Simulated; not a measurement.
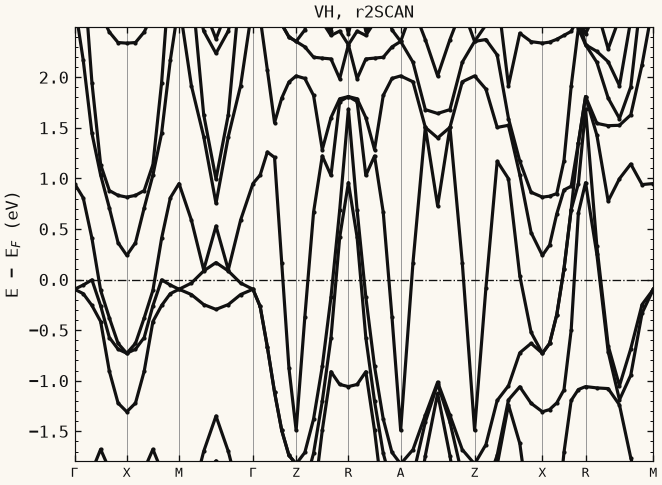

What does this figure show?

Band structure of VH, space group P4/mmm, 4 atoms in the cell, a structure borrowed from another compound. Method: DFT with r2SCAN, PAW plane waves, spin-polarised, 6×6×7 k mesh, Fermi-Dirac smearing of 0.1 eV. Energies are counted from the Fermi level. The path runs straight from each named point to the next. The path has few k points, so lines between them are rough.

A metal: bands cross the Fermi level along this path. At A the nearest levels lie 1.49 eV below and 2.01 eV above the Fermi level.

The structure was built from a prototype or by substitution, so it need not be a known phase. The cell is at −11 GPa in this functional.

Timing: the run behind this (4 atoms in its input) needed 50 s on one thread (processor not recorded). The program was a development build.
